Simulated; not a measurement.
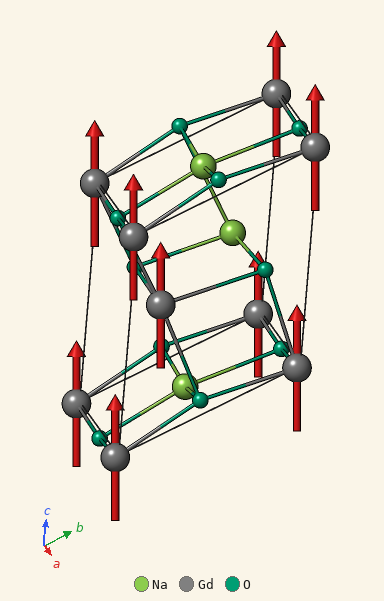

Ball-and-stick model, viewed slightly off an axis. One simulation cell is framed, with atoms on its boundary repeated. Arrows are the site magnetic moments above 0.25 μB (those induced on non-metal atoms are left out); longer means larger, and red and blue are up and down (without spin-orbit coupling the axis itself is arbitrary).

This is a metastable state, 2 meV/atom above the lowest found for NaGdO2. Run with DFT, PAW plane waves, PBE and these settings: plane waves up to 420 eV, 4×4×4 k-mesh, Fermi-Dirac smearing of 0.1 eV, collinear spins.

> Name the magnetic order and give the moments.

Ferromagnetic (within this cell). Site moments: 2 Gd +6.7 to +6.8 μB. The net spin moment of the whole cell is 14.0 μB, including what lies between the atoms and on sites without an arrow.

The geometry is that of a known structure type with the cell strained and the atoms shaken on purpose, without relaxation. It was run through an electronic-structure code as a DFT input.

At this level of theory the cell isn't at rest (force components up to 1.3 eV/Å), so its distances can differ from those at equilibrium, the more so the softer the solid, and its magnetic state may change on relaxation.

Run time: the run behind this (8 atoms in its input) took 1.9 min (wall time) on one thread (processor not recorded). The program was a development build.
